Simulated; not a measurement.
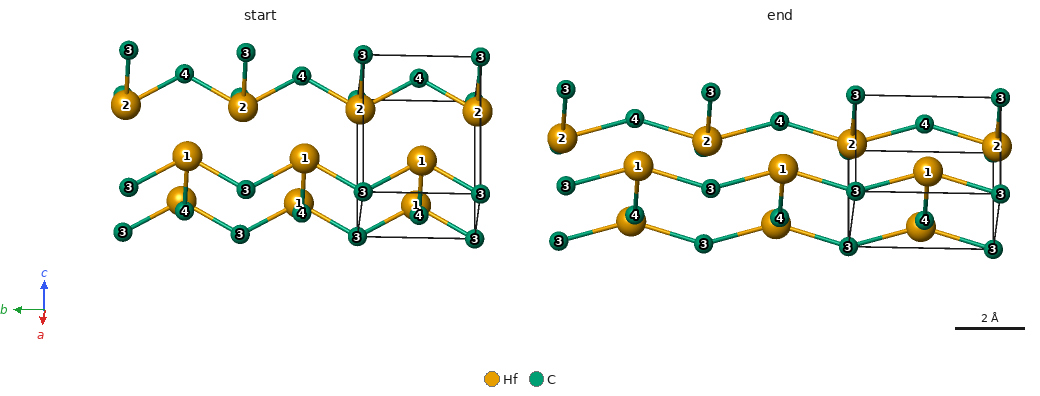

The structure of a crystal of HfC (built on the litharge_129 type) (coarse preliminary run) before (left) and after (right) a relaxation, at one scale.

A ball-and-stick model of the cell of the calculation, repeated 1 × 3 × 1 with one cell outlined, seen from a free direction.

Case: litharge type (P4/nmm, No. 129).

Level of theory: DFT PBE, scalar-relativistic, plane waves, PAW. Set-up: plane-wave cutoff 420 eV; k-point mesh 6 × 6 × 4; occupations gaussian; smearing width 0.1 eV; no spin polarisation; cell and atoms relaxed; force threshold 0.04 eV/Å; at most 70 steps.

Q: Summarise the run.

A: After 13 accepted moves (15 points after the start) the energy has fallen by 1265 meV per atom. Largest force component: 2.8 eV/Å at the start, 0.0024 eV/Å at the end. The pressure goes from 62.42 to −0.06 GPa. The SCF was repeated twice at an unchanged geometry on a basis and grid sized afresh for the cell, which shifted the energy by 58.1 meV per atom at most. The largest moves relative to the cell, 0.050 Å, are those of Hf1 and Hf2. Hf1 goes along −c. C stays in place. Cell: a = b 3.427 → 4.233 Å (+23.5 %), c 4.330 → 3.042 Å (−29.8 %). Volume +7.2 %. Near-neighbour distances that change, for instance: Hf1–Hf1 4.330 → 3.042 Å, Hf1–Hf1 (another image) 3.427 → 4.233 Å, Hf1–C3 1.993 → 2.219 Å, Hf1–Hf2 3.165 → 3.276 Å. Among the angles between lasting bonds that change: Hf1–C3–Hf1 118.6° → 145.1°, Hf1–C3–Hf2 105.1° → 95.2°. The space group stays P4/nmm (No. 129).

Run time: the PBE cell relaxation behind this (4 atoms in its input) took 73 s on one thread of Arm Neoverse V1, with a peak memory of 0.36 GiB. Launch command: `dft run input.yaml --threads 1 --pin off --max-ram 2560MiB --backend cpu --events-out ev --progress --plain --runs-dir out`. The host was shared, and the program was a development build.
